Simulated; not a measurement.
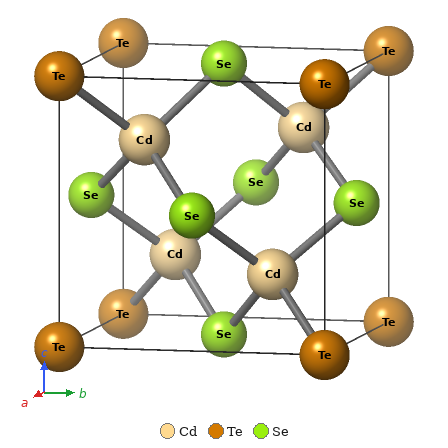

System: Cd₄TeSe₃, space group P-43m (No. 215) (cell built by us, not taken from a database). The picture shows the conventional cell.

The given structure:
```xyz
8
Lattice="6.3023 0.0000 0.0000 0.0000 6.3023 0.0000 0.0000 0.0000 6.3023" Properties=species:S:1:pos:R:3 pbc="T T T"
Cd    4.6738    4.6738    1.6286
Cd    4.6738    1.6286    4.6738
Cd    1.6286    4.6738    4.6738
Cd    1.6286    1.6286    1.6286
Te    0.0000    0.0000    0.0000
Se    0.0000    3.1512    3.1512
Se    3.1512    0.0000    3.1512
Se    3.1512    3.1512    0.0000
```

Computed with an electronic-structure code: third-order Birch-Murnaghan fit to density functional energies at scaled volumes of the given relaxed cell, shape and atoms relaxed at each volume; energies count from the fitted minimum; plane waves with PAW datasets, Γ-centred k mesh. Level: PBE, no spin polarisation.

- wave cutoff: 420 eV
- k mesh: 6×6×6
- occupations: Gaussian
- smearing width: 0.02 eV

What does the calculation give for the energy above the minimum against volume? The volume takes the values 29.413, 30.352, 31.290, 32.229, 33.168 Å³/atom.

A third-order Birch–Murnaghan fit gives V0 = 31.29 Å³/atom, B0 = 41.9 GPa and B′ = 4.7. The energy above the minimum is 16.6 meV/atom at volume 29.413 Å³/atom and 13.2 meV/atom at 33.168 Å³/atom; the lowest computed point is at volume 31.290 Å³/atom (0.0 meV/atom).

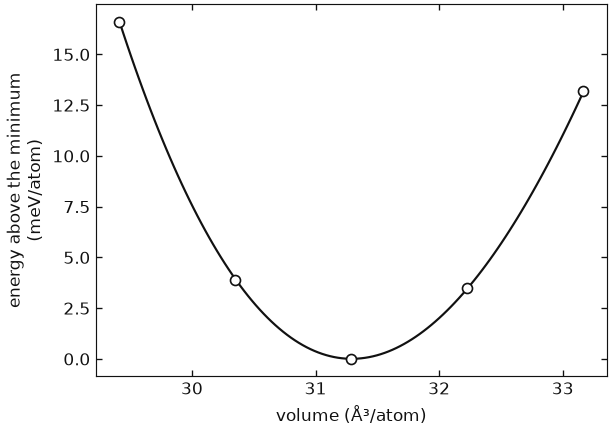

Note: a crossing between the sampled k points may be missed.

Wall times with 8 atoms in the input, where recorded: PBE relaxation (4 runs), 1.9 to 4.6 min each; PBE cell relaxation, 6 min. They ran on one thread of Intel Xeon at 2.5 GHz (Skylake/Cascade Lake). Launch command: `dft run input.yaml --threads 1 --pin off --max-ram 2560MiB --backend cpu --events-out ev --progress --plain --runs-dir out`. Each time covers all that its run computed. The hosts were shared, and the program was a development build.
